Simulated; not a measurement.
PbI2

Input file:

```
crystal:
  lattice:
    - [4.6325429766, 0.0, 0.0]
    - [-2.3162714883, 4.0118999019, 0.0]
    - [0.0, 0.0, 7.1532246976]
  atoms:
    - { symbol: Pb, position: [0.0, 0.0, 0.0] }
    - { symbol: I, position: [0.3333333333, 0.6666666667, 0.2591776071] }
    - { symbol: I, position: [0.6666666667, 0.3333333333, 0.7408223929] }
kpoints:
  mp_grid: { grid: [6, 6, 4] }
  band_path:
    path:
      - [0.0, 0.0, 0.0]
      - [0.5, 0.0, 0.0]
      - [0.3333333333, 0.3333333333, 0.0]
      - [0.0, 0.0, 0.5]
      - [0.5, 0.0, 0.5]
      - [0.3333333333, 0.3333333333, 0.5]
    npoints: 1
hamiltonian:
  xc: r2scan
scf:
  occupations: { method: fixed }
  n_extra_bands: 4
output:
  forces: true
  stress: true
  eigenvalues: true
  write_density: true
  write_potential: true
  elf: true
  volumetric_format: npy
```

Run with:

```sh
dft run input.yaml --threads 4 --pin off --max-ram 4608MiB --backend cpu --events-out ev --progress --plain --runs-dir out
```

Below, planes, directions and counts refer to the conventional cell (a = 4.63 Å, b = 4.63 Å, c = 7.15 Å, α = 90.00°, β = 90.00°, γ = 120.00°).

Space group P-3m1; started from the 1T (CdI2) bulk prototype, which need not be the ambient phase; changed on purpose from its base cell (hydrostatic strain +1.5%).

All numbers below come from an electronic-structure code, DFT, r2SCAN, plane waves, PAW.

> Predict the valence pseudo-density and electron localisation function between the atoms.

Pb–I (3.25 Å): ρ at the midpoint is about 0.19 e/Å³; the ELF is about 0.35 at the midpoint and 0.20 at its lowest between the atoms.

> Does the calculation give a band gap?

It is gapped, with a Kohn–Sham gap of 2.7 eV on the k-point mesh (the band edges may lie off the mesh, which would make the gap smaller).

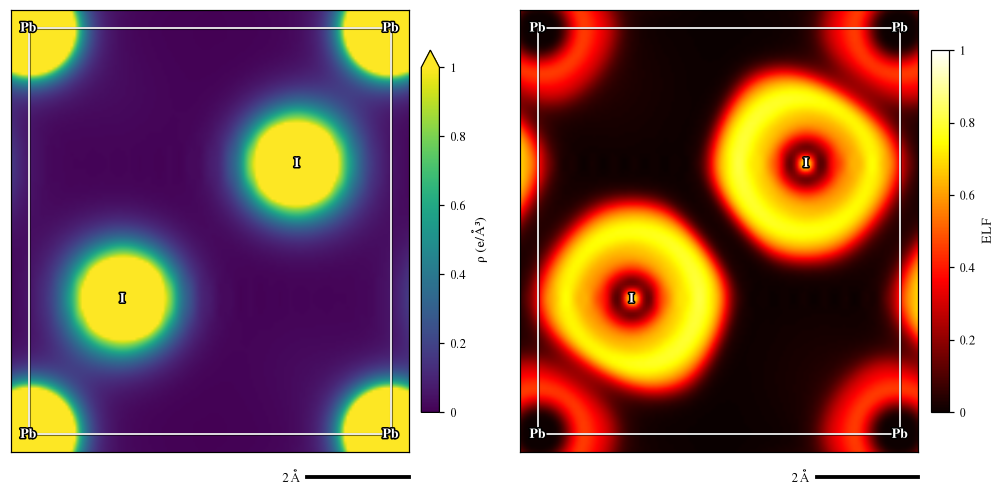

Computed valence pseudo-density and electron localisation function on the (110) plane of the conventional cell, in this order. 

Core electrons are frozen (PAW), and the valence fields are smoothed inside the atomic spheres.

Cost: a run of the r2SCAN single point behind this (3 atoms in its input) took 3.7 s (wall time) on 4 threads of Arm Neoverse V2, with a peak memory of 0.75 GiB. The host was shared, and the program was a development build.
